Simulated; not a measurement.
Zn$_{32}$O$_{32}$: single-point calculation (part 2 of 2)

Continued. System: Zn$_{32}$O$_{32}$ (64 atoms in the cell). Method: DFT, HSE06, PAW, plane waves; cutoff 420 eV, 1×1×1 k-mesh, Fermi–Dirac smearing of 0.01 eV. The structure was built on a prototype by a generator.

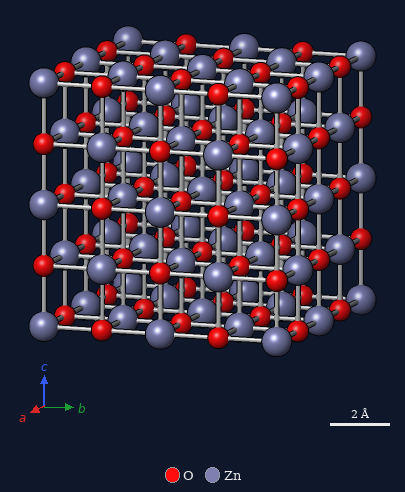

*The input geometry (ball-and-stick view of the cell of the calculation, seen slightly off an axis).*

```
hybrid outer 2: dexx = +1.646e-5 eV, tail = 1.42e-7 eV, Δε = 4.33e-3 eV (about 6.74e-5 eV left of the loop's levels)
NSCF: frozen V_eff on 1 k-points
hybrid SCF converged: 2 outer / 12 inner (+5 warm-up), last move |dexx| = 1.65e-5 eV, tail = 1.42e-7 eV
Stability not checked: this state was not tested for a lower state beside it, because the functional holds exact exchange (a hybrid, or Hartree-Fock), whose exchange loop this test does not read (fock_operator; see scf.lower_state_search)
Free energy (F): -124365.347810 eV
Harris-Foulkes:  -124365.347810 eV  (|F-HF|=0.00e0)
Internal energy: -124365.347810 eV  (E = F + TS)
E sigma→0 (E₀):  -124365.347810 eV
Fermi energy:    10.336294 eV
--- Per-component energies (eV) ---
  E_band       = 1467.602642
  E_kinetic    = 9841.693575
  E_local      = -54694.719321  (includes V_loc(G=0)·N_el)
  E_nonlocal   = 21530.800900
  E_hartree    = 22611.516078
  E_xc         = -5348.229682
  E_vxc        = -3698.807076  (∫ρ·V_xc dr)
  E_exx        = -1968.129465  (= α·E_x^exact, valence–valence)
  E_paw        = -63278.490355  (= ΣΔE_a)
  E_vpaw       = -12798.192671  (= ΣTr[D̂ρ^β])
  E_aug_tail   = 0.060340  (compensation charges beyond the density's cutoff)
  E_ewald      = -53079.498100
  E_core_change = 19.648220  (= ΣΔE_core)
  E_smearing   = -0.000000  (= −TS)
  E_closure    = -0.000002  (closes the sum)
  Σ components = -124365.347810   (vs F -124365.347810, Δ=0.00e0)
--- Forces (eV/Å), atoms counted from 1 ---
  atom   1  O     -0.00000000    -0.00000000     0.00000000
  atom   2  O      0.00000000     0.00000000     0.00000000
  atom   3  O      0.00000000     0.00000000     0.00000000
  atom   4  O      0.00000000     0.00000000    -0.00000000
  atom   5  O      0.00000000     0.00000000     0.00000000
  atom   6  O      0.00000000     0.00000000    -0.00000000
  atom   7  O      0.00000000     0.00000000     0.00000000
  atom   8  O      0.00000000     0.00000000     0.00000000
  atom   9  O     -0.00000000    -0.00000000    -0.00000000
  atom  10  O      0.00000000    -0.00000000     0.00000000
  atom  11  O      0.00000000     0.00000000    -0.00000000
  atom  12  O     -0.00000000     0.00000000     0.00000000
  atom  13  O      0.00000000     0.00000000     0.00000000
  atom  14  O      0.00000000     0.00000000     0.00000000
  atom  15  O      0.00000000     0.00000000    -0.00000000
  atom  16  O      0.00000000     0.00000000    -0.00000000
  atom  17  O     -0.00000000     0.00000000     0.00000000
  atom  18  O      0.00000000     0.00000000    -0.00000000
  atom  19  O      0.00000000     0.00000000     0.00000000
  atom  20  O      0.00000000     0.00000000    -0.00000000
  atom  21  O     -0.00000000     0.00000000    -0.00000000
  atom  22  O      0.00000000     0.00000000    -0.00000000
  atom  23  O      0.00000000     0.00000000    -0.00000000
  atom  24  O      0.00000000     0.00000000    -0.00000000
  atom  25  O      0.00000000     0.00000000     0.00000000
  atom  26  O     -0.00000000     0.00000000     0.00000000
  atom  27  O      0.00000000     0.00000000    -0.00000000
  atom  28  O     -0.00000000     0.00000000     0.00000000
  atom  29  O     -0.00000000     0.00000000     0.00000000
  atom  30  O     -0.00000000     0.00000000     0.00000000
  atom  31  O      0.00000000     0.00000000     0.00000000
  atom  32  O      0.00000000     0.00000000     0.00000000
  atom  33  Zn     0.00000000    -0.00000000     0.00000000
  atom  34  Zn     0.00000000    -0.00000000    -0.00000000
  atom  35  Zn     0.00000000    -0.00000000    -0.00000000
  atom  36  Zn     0.00000000    -0.00000000     0.00000000
  atom  37  Zn     0.00000000    -0.00000000     0.00000000
  atom  38  Zn     0.00000000    -0.00000000    -0.00000000
  atom  39  Zn     0.00000000     0.00000000    -0.00000000
  atom  40  Zn     0.00000000     0.00000000    -0.00000000
  atom  41  Zn    -0.00000000    -0.00000000    -0.00000000
  atom  42  Zn    -0.00000000    -0.00000000    -0.00000000
  atom  43  Zn    -0.00000000     0.00000000    -0.00000000
  atom  44  Zn    -0.00000000     0.00000000    -0.00000000
  atom  45  Zn    -0.00000000     0.00000000     0.00000000
  atom  46  Zn     0.00000000     0.00000000    -0.00000000
  atom  47  Zn    -0.00000000     0.00000000    -0.00000000
  atom  48  Zn     0.00000000     0.00000000    -0.00000000
  atom  49  Zn    -0.00000000    -0.00000000    -0.00000000
  atom  50  Zn    -0.00000000     0.00000000    -0.00000000
  atom  51  Zn     0.00000000     0.00000000     0.00000000
  atom  52  Zn     0.00000000     0.00000000    -0.00000000
  atom  53  Zn    -0.00000000    -0.00000000    -0.00000000
  atom  54  Zn    -0.00000000     0.00000000    -0.00000000
  atom  55  Zn    -0.00000000     0.00000000    -0.00000000
  atom  56  Zn     0.00000000     0.00000000    -0.00000000
  atom  57  Zn    -0.00000000    -0.00000000     0.00000000
  atom  58  Zn     0.00000000     0.00000000     0.00000000
  atom  59  Zn     0.00000000     0.00000000     0.00000000
  atom  60  Zn     0.00000000     0.00000000    -0.00000000
  atom  61  Zn    -0.00000000    -0.00000000    -0.00000000
  atom  62  Zn     0.00000000     0.00000000     0.00000000
  atom  63  Zn     0.00000000     0.00000000     0.00000000
  atom  64  Zn     0.00000000     0.00000000    -0.00000000
  max |Σ_I F_I| component: 1.23e-22 eV/Å
--- Band table (eV) ---
  k-point 0: bands = ["-11.1494", "-10.3448", "-10.3448", "-10.3448", "-10.3448", "-10.3448", "-10.3448", "-9.8304", "-9.8304", "-9.8304", ... 142 levels left out ..., "3.1691", "3.1691", "3.2545", "3.2545", "3.2545", "3.2545", "3.2545", "3.2545", "3.2545", "3.2545", "3.2858", "3.2858", "3.2858", "3.2858", "3.2858", "3.2858", "3.2858", "3.2858", "3.2858", "3.2858", "3.2858", "3.2858", "3.3770", "3.3770", "3.3770", "3.3770", "3.3770", "3.3770", "3.3773",
      "3.3773", "3.3773", "3.3773", "3.3773", "3.3773", "3.5438", "3.5438", "3.5438", "3.5438", "3.5438", "3.5438", "3.6662", "3.6662", "3.6662", "4.5439", "4.5439", "4.5439", "4.5439", "5.1106", "5.1106", "5.1106", "5.1106", "5.1106", "5.1106", "5.1106", "5.1106", "5.1106", "5.1106", "5.1106", "5.1106", "5.1693", "5.1693", "5.1693", "5.1693", "5.1693", "5.1693", "5.1693", "5.1693", "5.1693", "5.1693",
      "5.1693", "5.1693", "6.0422", "6.0422", "6.0422", "6.0422", "6.0422", "6.0422", "6.1326", "6.1326", "6.1326", "6.1326", "6.1326", "6.1326", "6.2785", "6.2785", "6.2785", "6.2785", "6.2785", "6.2785", "6.2785", "6.2785", "6.2785", "6.2785", "6.2785", "6.2785", "6.6615", "6.6615", "6.6615", "6.6615", "6.6615", "6.6615", "7.1095", "7.1095", "7.1095", "7.1095", "7.1095", "7.1095", "7.1095", "7.1095",
      "7.1095", "7.1095", "7.1095", "7.1095", "7.7029", "7.7029", "7.7029", "8.8029", "8.8029", "8.8029", "8.8029", "8.8029", "8.8029", "8.8029", "8.8029", "8.8029", "8.8029", "8.8029", "8.8029", "8.9361", "8.9361", "8.9361", "8.9361", "8.9361", "8.9361", "8.9361", "8.9361", "11.7156", "15.3721", "15.3721", "15.3721", "15.8607", "15.8607", "15.8607", "15.8607", "15.8607", "15.8607", "16.2407", "16.2407", "16.2407",
      "16.2407", "17.8360", "17.8360", "17.8360", "17.8360", "17.8360", "17.8360", "17.8360", "17.8360", "17.8360", "17.8360", "17.8360", "17.8360", "18.1466", "18.1466", "18.1466", "18.1466", "18.1466", "18.1466", "20.6584", "20.6584", "20.6584", "20.6584", "20.6584", "20.6584", "20.6584", "20.6584", "20.6584", "20.6584", "20.6584", "20.6584", "20.6819", "20.6819", "20.6819", "20.6819", "21.6527", "21.6527", "21.6527", "21.6527", "21.6527",
      "21.6527", "21.6527", "21.6527", "21.6527", "21.6527", "21.6527", "21.6527", "21.8532", "21.8532", "21.8532", "21.8532"]
--- Löwdin populations: 64 sites ---
  site symbol       q [e]
     0      O      7.2977
     1      O      7.2977
     2      O      7.2977
     3      O      7.2977
     4      O      7.2977
     5      O      7.2977
     6      O      7.2977
     7      O      7.2977
     8      O      7.2977
     9      O      7.2977
    10      O      7.2977
    11      O      7.2977
    12      O      7.2977
    13      O      7.2977
    14      O      7.2977
    15      O      7.2977
    16      O      7.2977
    17      O      7.2977
    18      O      7.2977
    19      O      7.2977
    20      O      7.2977
    21      O      7.2977
    22      O      7.2977
    23      O      7.2977
    24      O      7.2977
    25      O      7.2977
    26      O      7.2977
    27      O      7.2977
    28      O      7.2977
    29      O      7.2977
    30      O      7.2977
    31      O      7.2977
    32     Zn     10.5522
    33     Zn     10.5522
    34     Zn     10.5522
    35     Zn     10.5522
    36     Zn     10.5522
    37     Zn     10.5522
    38     Zn     10.5522
    39     Zn     10.5522
    40     Zn     10.5522
    41     Zn     10.5522
    42     Zn     10.5522
    43     Zn     10.5522
    44     Zn     10.5522
    45     Zn     10.5522
    46     Zn     10.5522
    47     Zn     10.5522
    48     Zn     10.5522
    49     Zn     10.5522
    50     Zn     10.5522
    51     Zn     10.5522
    52     Zn     10.5522
    53     Zn     10.5522
    54     Zn     10.5522
    55     Zn     10.5522
    56     Zn     10.5522
    57     Zn     10.5522
    58     Zn     10.5522
    59     Zn     10.5522
    60     Zn     10.5522
    61     Zn     10.5522
    62     Zn     10.5522
    63     Zn     10.5522
  spilling = 0.008339 (of n_electrons = 576.000000)
```

Key numbers:

```csv
quantity,value
outcome,converged
space group (tolerance 0.01 Å),Fm-3m (225)
electrons treated,576
free energy,−124365.3478 eV
Fermi energy,10.336 eV
largest force (length of the vector),under 0.001 eV/Å
wall time,4.4 min (CPU time 29 min)
peak memory,4.8 GiB
```

The k-point mesh may be coarse for a cell of this size, so the results may not be converged.
